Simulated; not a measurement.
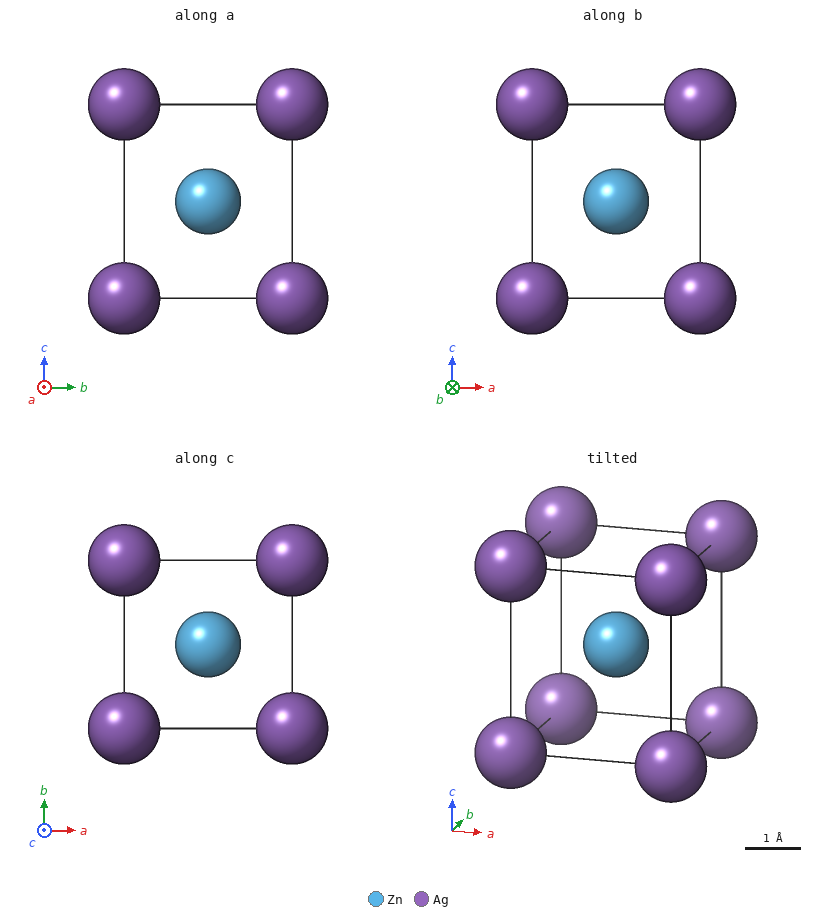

The figure gives a spheres-only picture of the atoms, viewed along the a axis, along the b axis, along the c axis and slightly off an axis. The conventional unit cell is drawn as a box.

Lattice parameters: a = 3.091 Å, b = 3.091 Å, c = 3.567 Å, α = 90.00°, β = 90.00°, γ = 90.00°.

Q: Express the structure as a table of Wyckoff sites.

A: Space group P4/mmm (No. 123).
```tsv
atom	site	x	y	z
Zn	1d	0.5000	0.5000	0.5000
Ag	1a	0.0000	0.0000	0.0000
```

Shown is a generated cell, made by putting these elements into a known structure type (the compound may or may not exist in this form), as it stood before any relaxation. An electronic-structure calculation with the program was run on it.

At this level of theory the cell isn't at rest (stretched, at -4 GPa), so its distances can differ from those at equilibrium, the more so the softer the solid.

Cost: the run behind this (4 atoms in its input) took 21 s on one thread (processor not recorded). The program was a development build.
